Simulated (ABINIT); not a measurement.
## Positron calculation, with input and output: TaO2 (part 2 of 2)

Continued. System: TaO2 (3 atoms in the cell). Method: Kohn-Sham DFT of a periodic cell, PW91, JTH PAW PBE v2.0, no spin polarisation (ABINIT 10.8.3); cutoff 517.02 eV, 7×7×4 k-mesh, fermi-dirac of 0.05 eV. The structure was built on a prototype by a generator; it need not be a known phase.

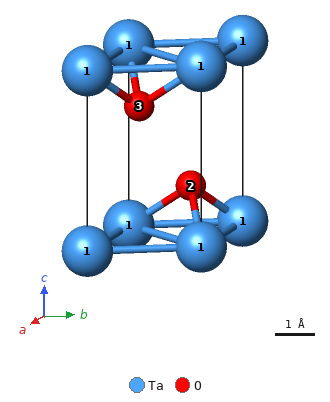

Fig. 1: The structure as given in the input (ball-and-stick view of the cell of the calculation, seen slightly off an axis; atoms are numbered from 1 in the order of the input).

### Log, continued
```
--- !EnergyTerms
iteration_state     : {dtset: 1, }
comment             : Components of total free energy in Hartree
kinetic             :  2.10546244577162E+01
hartree             :  2.21524125018250E+01
xc                  : -1.41297687023004E+01
Ewald energy        : -6.60805319395048E+01
psp_core            :  8.75641718195995E+00
local_psp           : -4.93450936439201E+01
PAW spherical_terms : -1.38978251417922E+01
internal            : -9.14897652860164E+01
'-kT*entropy'       : -5.42383383355430E-04
total_energy        : -9.14903076693997E+01
total_energy_eV     : -2.48957809975567E+03
...

--- !EnergyTermsDC
iteration_state     : {dtset: 1, }
comment             : '"Double-counting" decomposition of free energy'
band_energy         : -1.59488953091973E+01
Ewald energy        : -6.60805319395048E+01
psp_core            :  8.75641718195995E+00
xc_dc               : -2.45535101958816E+01
PAW spherical_terms :  6.33675618144647E+00
internal            : -9.14897640811773E+01
'-kT*entropy'       : -5.42383383355430E-04
total_energy_dc     : -9.14903064645607E+01
total_energy_dc_eV  : -2.48957806697033E+03
...

--- !EnergyTermsWithPAWCore
iteration_state     : {dtset: 1, }
comment             : 'Components of total free energy, including PAW core contributions'
Total energy        : -1.57572263607630E+04
Total energy DC     : -1.57572263595581E+04
Total energy (eV)   : -4.28775972668075E+05
Total energy DC (eV): -4.28775972635290E+05
...

 Cartesian components of stress tensor (hartree/bohr^3)
  sigma(1 1)= -1.65467871E-04  sigma(3 2)=  0.00000000E+00
  sigma(2 2)= -1.65467865E-04  sigma(3 1)=  0.00000000E+00
  sigma(3 3)=  2.63904831E-04  sigma(2 1)= -6.86858551E-11

-Cartesian components of stress tensor (GPa)         [Pressure=  6.5737E-01 GPa]
- sigma(1 1)= -4.86823285E+00  sigma(3 2)=  0.00000000E+00
- sigma(2 2)= -4.86823265E+00  sigma(3 1)=  0.00000000E+00
- sigma(3 3)=  7.76434820E+00  sigma(2 1)= -2.02080762E-06

================================================================================
== DATASET  2 ==================================================================

--- !DatasetInfo
iteration_state: {dtset: 2, }
dimensions: {natom: 3, nkpt: 1, mband: 1, nsppol: 1, nspinor: 1, nspden: 1, mpw: 495, }
cutoff_energies: {ecut:  19.0, pawecutdg:  38.0, }
electrons: {nelect:   1.00000000E+00, charge:   0.00000000E+00, occopt:   2.00000000E+00, tsmear:   1.00000000E-02, }
meta: {optdriver: 0, ionmov: 0, optcell: 0, iscf: 17, paral_kgb: 0, }
...

 mkfilename : getden/=0, take file _DEN from output of DATASET   1.

 Real(R)+Recip(G) space primitive vectors, cartesian coordinates (Bohr,Bohr^-1):
 R(1)=  5.6034229  0.0000000  0.0000000  G(1)=  0.1784623  0.1030353  0.0000000
 R(2)= -2.8017114  4.8527066  0.0000000  G(2)=  0.0000000  0.2060706  0.0000000
 R(3)=  0.0000000  0.0000000  9.0394841  G(3)=  0.0000000  0.0000000  0.1106258
 Unit cell volume ucvol=  2.4579955E+02 bohr^3
 Angles (23,13,12)=  9.00000000E+01  9.00000000E+01  1.20000000E+02 degrees

 Coarse grid specifications (used for wave-functions):

 getcut: wavevector=  0.0000  0.0000  0.0000  ngfft=  24  24  36
         ecut(hartree)=     19.000   => boxcut(ratio)=   2.02963

 Fine grid specifications (used for densities):

 getcut: wavevector=  0.0000  0.0000  0.0000  ngfft=  32  32  54
         ecut(hartree)=     38.000   => boxcut(ratio)=   2.05797

--- Pseudopotential description ------------------------------------------------
- pspini: atom type   1  psp file is ./Ta.GGA_PBE-JTH.xml
 Pseudopotential format is: paw10
 basis_size (lnmax)=  6 (lmn_size= 18), orbitals=   0   0   1   1   2   2
 Spheres core radius: rc_sph= 2.41973345
 Shapefunction is SIN type: shapef(r)=[sin(pi*r/rshp)/(pi*r/rshp)]**2
 Radius for shape functions =  2.11065461
 Compensation charge density is not taken into account in XC energy/potential

- pspini: atom type   2  psp file is ./O.GGA_PBE-JTH.xml
 Pseudopotential format is: paw10
 basis_size (lnmax)=  4 (lmn_size=  8), orbitals=   0   0   1   1
 Spheres core radius: rc_sph= 1.41465230
 Shapefunction is SIN type: shapef(r)=[sin(pi*r/rshp)/(pi*r/rshp)]**2
 Radius for shape functions =  1.20231231
 Compensation charge density is not taken into account in XC energy/potential

--------------------------------------------------------------------------------

================================================================================

--- !BeginCycle
iteration_state: {dtset: 2, }
solver: {iscf: 17, nstep: 80, nline: 10, wfoptalg: 10, }
tolerances: {toldfe: 1.00E-07, }
...

     iter   Etot(hartree)      deltaE(h)  residm     nres2
 ETOT  1  -91.496442982935    -9.150E+01 7.290E+00 5.025E-01
 ETOT  2  -91.882892568189    -3.864E-01 2.437E-01 1.129E+00
 ETOT  3  -91.884840272268    -1.948E-03 3.141E-06 8.110E-01
 ETOT  4  -91.884843224198    -2.952E-06 5.019E-11 1.223E-01
 ETOT  5  -91.884845084320    -1.860E-06 1.584E-15 3.474E-02
 ETOT  6  -91.884840339763     4.745E-06 3.472E-16 4.120E-04
 ETOT  7  -91.884840405558    -6.579E-08 3.038E-17 1.741E-05
 ETOT  8  -91.884840339763     6.579E-08 6.651E-17 5.500E-07

 At SCF step    8, etot is converged :
  for the second time, diff in etot=  6.579E-08 < toldfe=  1.000E-07

--- !ResultsGS
iteration_state: {dtset: 2, }
comment   : Summary of ground state results
lattice_vectors:
- [  5.6034229,   0.0000000,   0.0000000, ]
- [ -2.8017114,   4.8527066,   0.0000000, ]
- [  0.0000000,   0.0000000,   9.0394841, ]
lattice_lengths: [   5.60342,    5.60342,    9.03948, ]
lattice_angles: [ 90.000,  90.000, 120.000, ] # degrees, (23, 13, 12)
lattice_volume:   2.4579955E+02
convergence: {deltae:  6.579E-08, res2:  5.500E-07, residm:  6.651E-17, diffor:  0.000E+00, }
etotal    :  -9.18848403E+01
entropy   :   0.00000000E+00
fermie    :  -3.94533875E-01
cartesian_stress_tensor: null
pressure_GPa: null
xred      :
- [  0.0000E+00,   0.0000E+00,   0.0000E+00, Ta]
- [  3.3333E-01,   6.6667E-01,   2.5200E-01,  O]
- [  6.6667E-01,   3.3333E-01,   7.4800E-01,  O]
cartesian_forces: null
force_length_stats: {min: null, max: null, mean: null, }
...

 Integrated electronic density in atomic spheres:
 ------------------------------------------------
 Atom  Sphere_radius  Integrated_density
    1        2.41973          0.02096481
    2        1.41465          0.01609362
    3        1.41465          0.01609362

--------------------------------------------------------------------------------
 Results for electron-positron annihilation:

2 computations of positron lifetime have been performed (with different enhancement factors).

########## Lifetime computation 1

 # Zero-positron density limit of Arponen and Pajanne provided by Boronski & Nieminen
   Ref.: Boronski and R.M. Nieminen, Phys. Rev. B 34, 3820 (1986)
 # Enhancement factor of Boronski & Nieminen
   Ref.: Boronski and R.M. Nieminen, Phys. Rev. B 34, 3820 (1986)

 Positron lifetime                         (ps)   =  2.21972750E+02
 Positron lifetime with IPM for core elec. (ps)   =  2.23104373E+02
 Annihilation rate                         (ns-1) =  4.50505749E+00
 Annihilation rate with IPM for core elec. (ns-1) =  4.48220707E+00

 Annihilation rate core/valence decomposition:
   Core    contribution to ann.rate          (ns-1) =  9.17104722E-02
   Valence contribution to ann.rate          (ns-1) =  4.41334702E+00
   Core    contribution to ann.rate with IPM (ns-1) =  6.19714063E-02
   Valence contribution to ann.rate with IPM (ns-1) =  4.42023567E+00

 Annihilation rate PAW decomposition:
   Plane-wave contribution to ann.rate          (ns-1) =  4.45369505E+00
   Plane-wave valence contribution to ann.rate  (ns-1) =  4.37279273E+00
   On-site core contribution to ann.rate        (ns-1) =  1.08081528E-02
   On-site valence contribution to ann.rate     (ns-1) =  4.05542819E-02
   Plane-wave contribution to ann.rate with IPM (ns-1) =  4.42202298E+00
   Plane-wave core contrb. to ann.rate with IPM (ns-1) =  3.94730893E-02

########## Lifetime computation 2

 # Zero-positron density limit of Arponen and Pajanne provided by Boronski & Nieminen
   Ref.: Boronski and R.M. Nieminen, Phys. Rev. B 34, 3820 (1986)
 # Enhancement factor of Boronski & Nieminen IN THE RPA LIMIT
   Ref.: Boronski and R.M. Nieminen, Phys. Rev. B 34, 3820 (1986)

 Positron lifetime                         (ps)   =  1.83799756E+02
 Positron lifetime with IPM for core elec. (ps)   =  1.84566459E+02
 Annihilation rate                         (ns-1) =  5.44070362E+00
 Annihilation rate with IPM for core elec. (ns-1) =  5.41810254E+00

 Annihilation rate core/valence decomposition:
   Core    contribution to ann.rate          (ns-1) =  9.22049498E-02
   Valence contribution to ann.rate          (ns-1) =  5.34849867E+00
   Core    contribution to ann.rate with IPM (ns-1) =  6.19714063E-02
   Valence contribution to ann.rate with IPM (ns-1) =  5.35613114E+00

 Annihilation rate PAW decomposition:
   Plane-wave contribution to ann.rate          (ns-1) =  5.38938823E+00
   Plane-wave valence contribution to ann.rate  (ns-1) =  5.30797877E+00
   On-site core contribution to ann.rate        (ns-1) =  1.07954931E-02
   On-site valence contribution to ann.rate     (ns-1) =  4.05198988E-02
   Plane-wave contribution to ann.rate with IPM (ns-1) =  5.35796772E+00
   Plane-wave core contrb. to ann.rate with IPM (ns-1) =  3.94730893E-02

      (*) IPM=Independent particle Model

================================================================================

 ----iterations are completed or convergence reached----

 Mean square residual over all n,k,spin=   66.509E-18; max=  66.509E-18
 reduced coordinates (array xred) for    3 atoms
       0.000000000000      0.000000000000      0.000000000000
       0.333333333333      0.666666666667      0.252000000000
       0.666666666667      0.333333333333      0.748000000000
 rms dE/dt=  0.0000E+00; max dE/dt=  0.0000E+00; dE/dt below (all hartree)
    1       0.000000000000      0.000000000000      0.000000000000
    2       0.000000000000      0.000000000000      0.000000000000
    3       0.000000000000      0.000000000000      0.000000000000

 cartesian coordinates (angstrom) at end:
    1      0.00000000000000     0.00000000000000     0.00000000000000
    2      0.00000000331618     1.71196115884036     1.20543922718755
    3      1.48260185564586     0.85598057942018     3.57804976958844
 length scales=  1.000000000000  1.000000000000  1.000000000000 bohr
              =  0.529177210544  0.529177210544  0.529177210544 angstroms
 Fermi (or HOMO) energy (hartree) =  -0.39453   Average Vxc (hartree)=  -0.34433
 Eigenvalues (hartree) for nkpt=   1  k points:
 kpt#   1, nband=  1, wtk=  1.00000, kpt=  0.0000  0.0000  0.0000 (reduced coord)
  -0.39453

--- !EnergyTerms
iteration_state     : {dtset: 2, }
comment             : Components of total free energy in Hartree
kinetic             :  1.01403641603966E-01
local_psp           : -1.67249155239577E+00
PAW spherical_terms :  5.31390383767770E-03
positronic          : -1.56577400695413E+00
electronic          : -9.14903064645607E+01
electron_positron_interaction:  1.17124516189656E+00
total_energy        : -9.18848353096182E+01
total_energy_eV     : -2.50031374375838E+03
...

--- !EnergyTermsDC
iteration_state     : {dtset: 2, }
comment             : '"Double-counting" decomposition of free energy'
band_energy         : -3.94533875202137E-01
PAW spherical_terms :  0.00000000000000E+00
electron_positron_dc: -1.17124516189647E+00
positronic          : -1.56577903709861E+00
electronic          : -9.14903064645607E+01
electron_positron_interaction:  1.17124516189656E+00
total_energy_dc     : -9.18848403397627E+01
total_energy_dc_eV  : -2.50031388063558E+03
...

== END DATASET(S) ==============================================================
================================================================================

 -outvars: echo values of variables after computation  --------
            acell      1.0000000000E+00  1.0000000000E+00  1.0000000000E+00 Bohr
           etotal1    -9.1490306465E+01
           etotal2    -9.1884840340E+01
            fcart1    -0.0000000000E+00  3.7879461779E-26 -0.0000000000E+00
                       2.4603432135E-26 -3.3144529105E-26 -2.2371337840E-02
                      -2.4603432135E-26 -4.7349326748E-27  2.2371337840E-02
            fcart2     9.9999999999E+99  9.9999999999E+99  9.9999999999E+99
                       9.9999999999E+99  9.9999999999E+99  9.9999999999E+99
                       9.9999999999E+99  9.9999999999E+99  9.9999999999E+99
            rprim      5.6034229156E+00  0.0000000000E+00  0.0000000000E+00
                      -2.8017114484E+00  4.8527065926E+00  0.0000000000E+00
                       0.0000000000E+00  0.0000000000E+00  9.0394841302E+00
           strten1    -1.6546787137E-04 -1.6546786469E-04  2.6390483121E-04
                       0.0000000000E+00  0.0000000000E+00 -6.8685855090E-11
           strten2     9.9999999999E+99  9.9999999999E+99  9.9999999999E+99
                       9.9999999999E+99  9.9999999999E+99  9.9999999999E+99
           xangst      0.0000000000E+00  0.0000000000E+00  0.0000000000E+00
                       3.3161772489E-09  1.7119611588E+00  1.2054392272E+00
                       1.4826018556E+00  8.5598057942E-01  3.5780497696E+00
             xred      0.0000000000E+00  0.0000000000E+00  0.0000000000E+00
                       3.3333333333E-01  6.6666666667E-01  2.5200000000E-01
                       6.6666666667E-01  3.3333333333E-01  7.4800000000E-01
 Calculation completed.
```

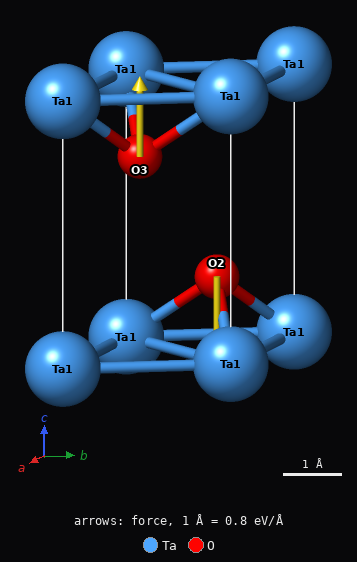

Fig. 2: Forces on the atoms as yellow arrows (ball-and-stick view of the cell of the calculation, seen slightly off an axis; atoms are numbered from 1 in the order of the input). The largest act on O2, O3 (1.15 eV/Å). The geometry is not a stationary point of this energy.

This output came from the following input.

### Input
```
# Datasets
ndtset 2

# Pseudopotentials
pp_dirpath "./"
pseudos "Ta.GGA_PBE-JTH.xml, O.GGA_PBE-JTH.xml"

# Structure
acell 3*1.0
rprim
     5.6034229156     0.0000000000     0.0000000000
    -2.8017114484     4.8527065926     0.0000000000
     0.0000000000     0.0000000000     9.0394841302
ntypat 2
znucl 73 8
natom 3
typat 1 2 2
xred
            0.0            0.0            0.0
            1/3            2/3   0.2520000000
            2/3            1/3   0.7480000000

# Plane-wave basis
ecut 19.0
pawecutdg 38.0

# Exchange and correlation
ixc -109134

# SCF cycle
nstep 80

# Output
iomode 3
prteig 0
prtebands 0
prtwf 0

# Dataset 1: electrons
kptopt1 1
ngkpt1 7 7 4
nshiftk1 1
shiftk1 0.0 0.0 0.0
nband1 17
occopt1 3
tsmear1 0.05 eV
tolvrs1 1.0e-10
prtden1 1

# Dataset 2: positron in the electrons' density
positron2 1
ixcpositron2 1
getden2 1
kptopt2 0
nkpt2 1
kpt2 0.0 0.0 0.0
nband2 1
occopt2 2
occ2 1.0
posocc2 1.0
toldfe2 1.0e-7
nline2 10
nnsclo2 2
optforces2 0
optstress2 0
prtden2 0
```

Command:
```bash
abinit run.abi > log 2>&1
```

### Results in brief

- outcome: converged
- space group (tolerance 0.01 Å): P-3m1 (164)
- electrons treated: 25
- free energy: −2489.5781 eV
- positron lifetime (one of the program's estimates): 183.8 ps
- Fermi energy of the self-consistent step: 2.701 eV
- gap on the k-point mesh: none (metallic)
- pressure: 0.66 GPa
- largest force (length of the vector): 1.150 eV/Å
- hardware: 1 thread of Arm Neoverse V1, 24 GiB of memory available, shared host

### Notes

Points of doubt noted for this run: PAW basis incomplete for positron. Spin–orbit coupling is left out, which matters for Ta. The cell holds an odd number of electrons but the run has no spin polarisation.
